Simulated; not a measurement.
## CdTe: band-structure calculation (part 1 of 2)

The run: band-structure calculation of CdTe (P6₃mc, 4 atoms in the cell). Method and program: DFT, PBE, PAW with the program's default frozen-core files, scalar-relativistic, no spin polarisation.

It belongs to a series of runs on one base structure; here: volume scaled by 1, PAW files. Figures and captions count atoms from 1; the log counts them from 0 in places.

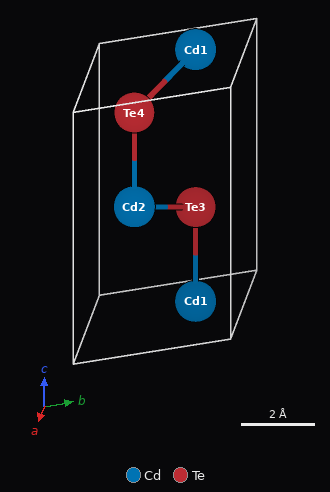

The input geometry (ball-and-stick view of the cell of the calculation, seen at an oblique angle; atoms are numbered from 1 in the order of the input).

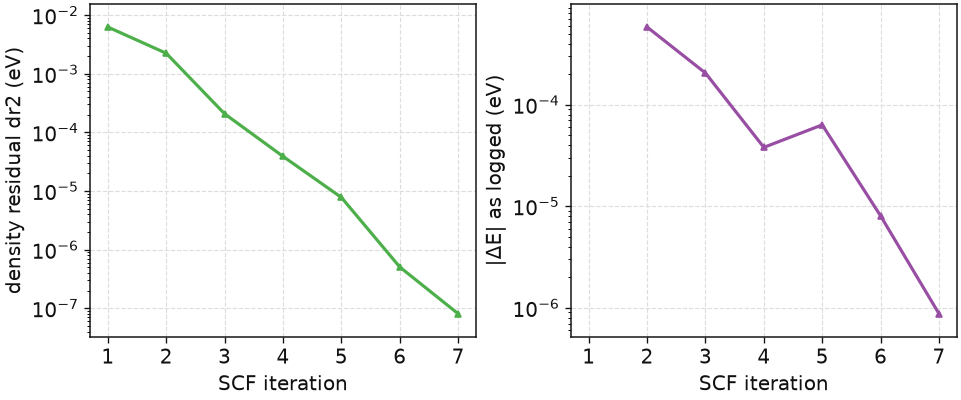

Convergence of the self-consistent field: density residual dr2 and size of the energy change against the SCF iteration. The residual falls at every step.

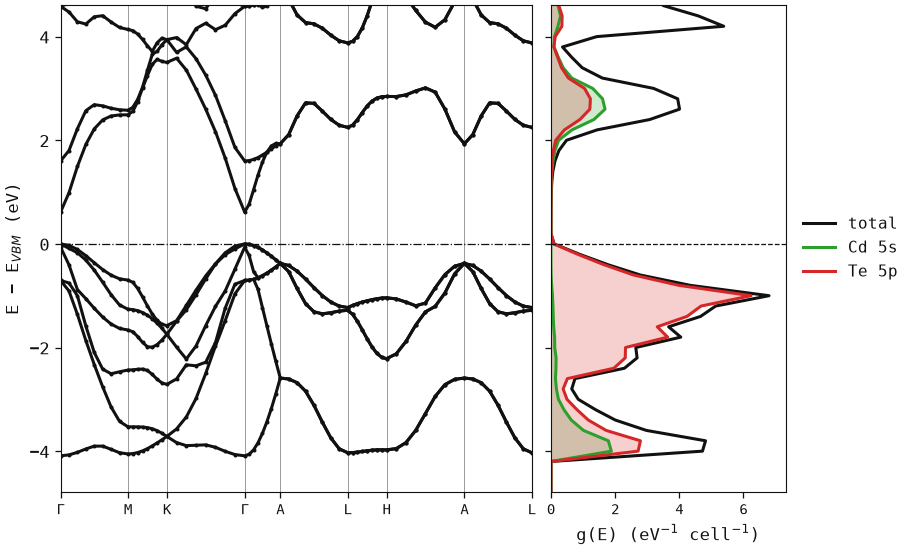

Band structure along Γ–M–K–Γ–A–L–H–A–L and density of states (projected on Löwdin-orthogonalised atomic shells), with energies from the valence-band top. There is a gap of 0.62 eV on this path, direct, at Γ.

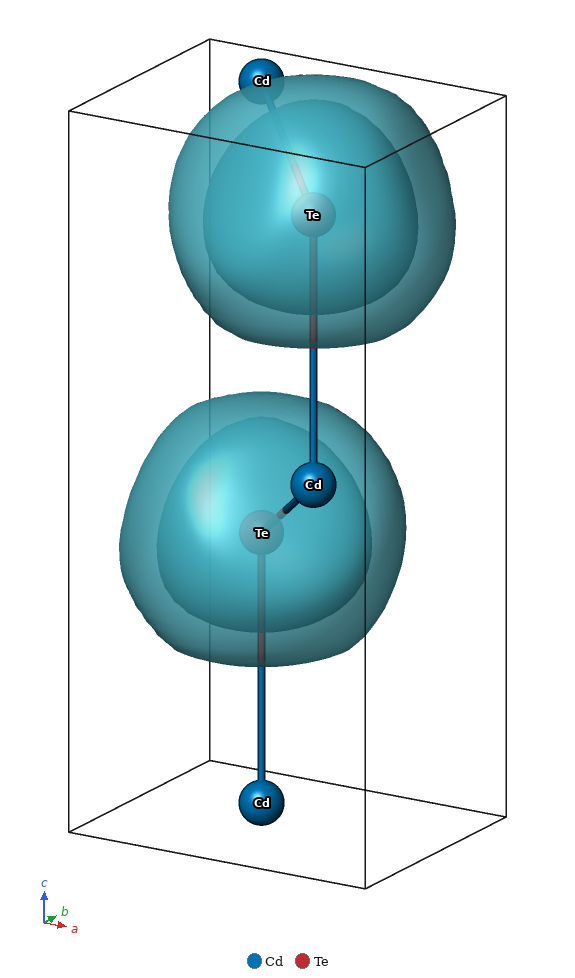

Isosurface of the ELF at 0.6 (cyan), seen slightly off an axis. Only the valence region is drawn (cores and ρ < 0.01 e/Å³ removed). Sticks mark near contacts. The outline is the cell set on symmetry axes. Values along the shortest contacts: Cd–Te (2.87 Å): the ELF peaks at about 0.70 in the valence shell of Te, 1.2 Å from its nucleus, and drops to about 0.15 between the two atoms. The fields are those of the smooth PAW valence density.

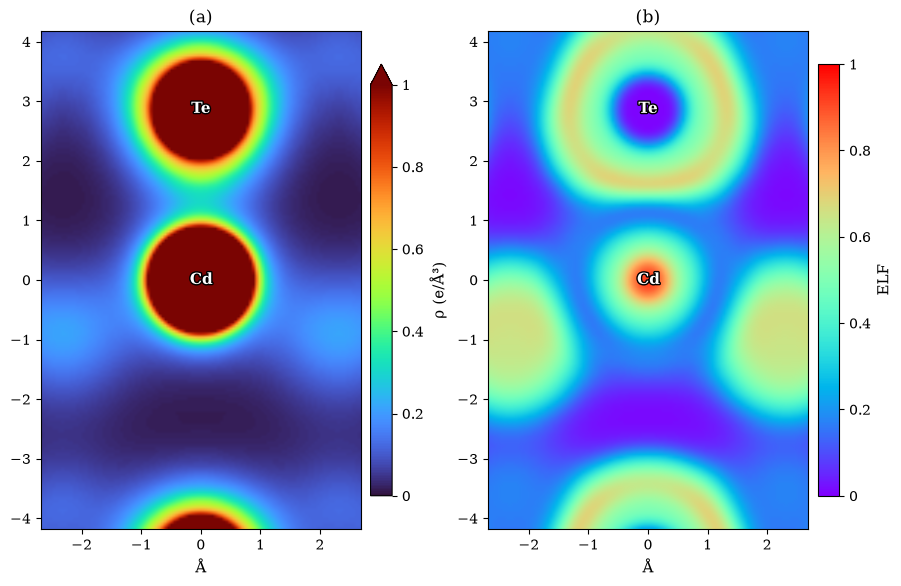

(a) valence electron density; (b) electron localisation function on the (010) plane of the conventional cell. Cd–Te (2.87 Å): ρ at the midpoint is about 0.32 e/Å³; the ELF peaks at about 0.70 in the valence shell of Te, 1.2 Å from its nucleus, and drops to about 0.15 between the two atoms. Away from the nuclei the density in this plane falls to 0.01 e/Å³ at its lowest. The strong features right at Cd lie inside the PAW spheres (semicore, d or f shells) and say nothing about bonding.

These pictures come from the run below.

The input
```yaml
crystal:
  lattice:
    - [4.6746441561, 0.0, 0.0]
    - [-2.3373220781, 4.0483605928, 0.0]
    - [0.0, 0.0, 7.6658337012]
  atoms:
    - { symbol: Cd, position: [0.3333333333, 0.6666666667, 0.0007507477] }
    - { symbol: Cd, position: [0.6666666667, 0.3333333333, 0.5007507477] }
    - { symbol: Te, position: [0.3333333333, 0.6666666667, 0.3752492523] }
    - { symbol: Te, position: [0.6666666667, 0.3333333333, 0.8752492523] }
kpoints:
  mp_grid: { grid: [9, 9, 5] }
  band_path:
    path:
      - [0.0, 0.0, 0.0]
      - [0.5, 0.0, 0.0]
      - [0.3333333333, 0.3333333333, 0.0]
      - [0.0, 0.0, 0.0]
      - [0.0, 0.0, 0.5]
      - [0.5, 0.0, 0.5]
      - [0.3333333333, 0.3333333333, 0.5]
      - [0.0, 0.0, 0.5]
      - [0.5, 0.0, 0.5]
    npoints: 8
scf:
  occupations: { method: fermi_dirac, width: 0.08 }
hamiltonian:
  xc: pbe
  pseudopotentials: { kind: paw }
output:
  forces: true
  stress: true
  eigenvalues: true
  populations: true
  dos: { projected: true, de: 0.2, e_range: [-14, 8] }
  write_density: true
  write_potential: true
  elf: true
  volumetric_format: npy
```

Run as:
```bash
dft run input.yaml --threads 1 --pin off --max-ram 3072MiB --backend cpu --events-out ev --progress --plain --runs-dir out
```

The program's output
```
Engine: dft, x86_64-unknown-linux-gnu
Pseudopotentials: kind: paw
Pseudopotential: Cd, paw, valence charge 20, recommended cutoff 420 eV (normal), Cd.paw
Pseudopotential: Te, paw, valence charge 16, recommended cutoff 420 eV (normal), Te.paw
Functional definition: PBE
  parameter kappa = 0.804
  parameter beta = 0.06672455060314922
  exchange = pbe_x(kappa = kappa, mu = beta*pi^2/3)
  correlation = pbe_c(beta = beta)
Crystal: 4 atoms, lattice volume = 145.073 Å³
Basis set: ecut = 420 eV, 2815 PW (Γ), exchange–correlation on 64×64×108 points (8 copies of the dense FFT grid, shifted against one another)
Bands: 44, of which v1, the nominal top of the filled ones, is band 36 counted from 1 (35 counted from 0)
Symmetry: 12 space group operations
Space group: P63mc (ITA 186), of the structure as read, at distance tolerance 5.3e-5 Å
k-points: 36 of 405 (time reversal used)
Non-local potential: Cd, projectors of the file, l = 0: 3, l = 1: 2, l = 2: 2, l = 3: 1
Non-local potential: Te, projectors of the file, l = 0: 2, l = 1: 2, l = 2: 2, l = 3: 2
PAW form: soft (Blöchl's): semilocal exchange-correlation on the pseudo side does not see the compensation charge
PAW one-centre angular grid: Cd, 590 points (default); XC on 64 Gauss nodes
PAW one-centre angular grid: Te, 590 points (default); XC on 64 Gauss nodes
Initial density: superposition of atomic densities (neutral atoms: chi_scale 0, normalization atom), corrected by the library's trained network
Initial wavefunctions: pseudopotential atomic-orbital guess
Functional: x = pbe(κ = 0.804, μ = 0.2195149727645171), c = pbe(β = 0.06672455060314922)
SCF iter   1: F=—  HF=-30470.664688 eV  |F-HF|=—  |Δ(HF+E_count)|=         —  Δρ=1.32e-3  dr2=6.25e-3  ethr=1.77e-3  ⟨swp⟩=7.8  Hψ=6561  notcnv=0  defer=4
preconditioner: auto → Resta (q_TF=auto, 2.428 Å⁻¹)  ε∞=3.7  [insulator: Δε(μ)=0.589 eV  Ē_g=11.157 eV  σ=0.080 eV  W_gap=0.92  n_scr=34 (ndim 8)  ℏωp=18.5 eV  f_vac=0.206  D(μ)=0.01/eV (n_scr^D=0)  ε∞_Penn≈3.7]
SCF iter   2: F=—  HF=-30470.664107 eV  |F-HF|=—  |Δ(HF+E_count)|=   5.82e-4  Δρ=8.22e-4  dr2=2.23e-3  ethr=8.67e-6  ⟨swp⟩=2.0  Hψ=2521  notcnv=0  defer=6
SCF iter   3: F=—  HF=-30470.663902 eV  |F-HF|=—  |Δ(HF+E_count)|=   2.05e-4  Δρ=4.33e-4  dr2=2.07e-4  ethr=3.10e-6  ⟨swp⟩=2.0  Hψ=2157  notcnv=0  defer=6
SCF iter   4: F=—  HF=-30470.663864 eV  |F-HF|=—  |Δ(HF+E_count)|=   3.80e-5  Δρ=1.29e-4  dr2=3.89e-5  ethr=2.88e-7  ⟨swp⟩=2.6  Hψ=2935  notcnv=0  defer=6
SCF iter   5: F=—  HF=-30470.663927 eV  |F-HF|=—  |Δ(HF+E_count)|=   6.33e-5  Δρ=5.45e-5  dr2=7.76e-6  ethr=5.41e-8  ⟨swp⟩=2.1  Hψ=2178  notcnv=0  defer=6
SCF iter   6: F=—  HF=-30470.663935 eV  |F-HF|=—  |Δ(HF+E_count)|=   8.03e-6  Δρ=1.37e-5  dr2=5.05e-7  ethr=1.08e-8  ⟨swp⟩=2.0  Hψ=2157  notcnv=0  defer=6
SCF iter   7: F=-30470.663936 eV  HF=-30470.663936 eV  |F-HF|=2.23e-8  |Δ(HF+E_count)|=   8.74e-7  Δρ=6.63e-6  dr2=8.06e-8  ethr=1.39e-10  ⟨swp⟩=15.1  Hψ=11697  notcnv=0
SCF 1 converged in 7 iterations: F = -30470.663936 eV  dr2 = 8.06e-8
  greatest PAW one-centre occupation: 1.000 electrons in one spin orbital (limit 2), on the Cd atom at site 1 (counted from 0), in its partial waves of l = 0
NSCF: frozen V_eff on 65 k-points
SCF converged after 7 iterations
Free energy (F): -30470.663936 eV
Harris-Foulkes:  -30470.663936 eV  (|F-HF|=2.23e-8)
Internal energy: -30470.663652 eV  (E = F + TS)
E sigma→0 (E₀):  -30470.663794 eV
Entropy (-TS):   -0.000284 eV (-0.071 meV/atom)
Fermi energy:    7.008692 eV
--- Per-component energies (eV) ---
  E_band       = -1630.900819
  E_kinetic    = 1369.119994
  E_local      = -11136.429146  (includes V_loc(G=0)·N_el)
  E_nonlocal   = -553.449529
  E_hartree    = 5590.836288
  E_xc         = -600.908188
  E_vxc        = -649.960932  (∫ρ·V_xc dr)
  E_paw        = -17492.123112  (= ΣΔE_a)
  E_vpaw       = -1841.861806  (= ΣTr[D̂ρ^β])
  E_aug_tail   = -0.000320  (compensation charges beyond the density's cutoff)
  E_ewald      = -7647.709638
  E_smearing   = -0.000284  (= −TS)
  E_closure    = -0.000000  (closes the sum)
  Σ components = -30470.663936   (vs F -30470.663936, Δ=0.00e0)
--- Forces (eV/Å), atoms counted from 1 ---
  atom   1  Cd     0.00000000     0.00000000    -0.00101346
  atom   2  Cd    -0.00000000    -0.00000000    -0.00101346
  atom   3  Te     0.00000000     0.00000000     0.00101004
  atom   4  Te    -0.00000000    -0.00000000     0.00101004
  max |Σ_I F_I| component: 6.83e-6 eV/Å
--- Stress (GPa, compression-positive) ---
       -0.000593       0.000000       0.000000
       -0.000000      -0.000593      -0.000000
        0.000000       0.000000       0.006788
  P = ⅓ Tr σ = 0.0019 GPa (0.019 kbar)
--- Band table (eV; the first three rows and the last of 36) ---
  k-point 0: bands = ["-95.3876", "-95.3876", "-56.4500", "-56.4500", "-56.4500", "-56.4500", "-56.4497", "-56.4497", "-29.2941", "-29.2941", "-29.2925", "-29.2925", "-29.2925", "-29.2925", "-29.2870", "-29.2870", "-29.2868", "-29.2868", "-4.2412", "-3.8997", "-1.4867", "-1.4823", "-1.4823", "-1.4432", "-1.4432", "-1.2865", "-1.2865", "-1.2597", "-1.2597", "-0.9691", "2.5189", "5.9026", "5.9026", "6.5449", "6.6075", "6.6075", "7.2231", "8.2090", "11.1935", "11.1935", "11.4022", "12.3041", "12.3041", "13.8846"]
  k-point 1: bands = ["-95.3876", "-95.3876", "-56.4500", "-56.4500", "-56.4500", "-56.4500", "-56.4497", "-56.4497", "-29.2941", "-29.2941", "-29.2925", "-29.2925", "-29.2925", "-29.2925", "-29.2870", "-29.2870", "-29.2868", "-29.2868", "-4.2075", "-3.9305", "-1.4792", "-1.4792", "-1.4622", "-1.4476", "-1.4476", "-1.2834", "-1.2834", "-1.2617", "-1.2617", "-1.0581", "2.8034", "5.6602", "5.9626", "5.9626", "6.5314", "6.5314", "7.9907", "8.2836", "11.2118", "11.2638", "11.2638", "12.1394", "12.1394", "13.4196"]
```

Time and hardware: the run behind this (4 atoms in its input) took 26 s of wall time on one thread of Intel Xeon Platinum 8488C (Sapphire Rapids), with a peak memory of 0.58 GiB. The host was shared, and the program was a development build.
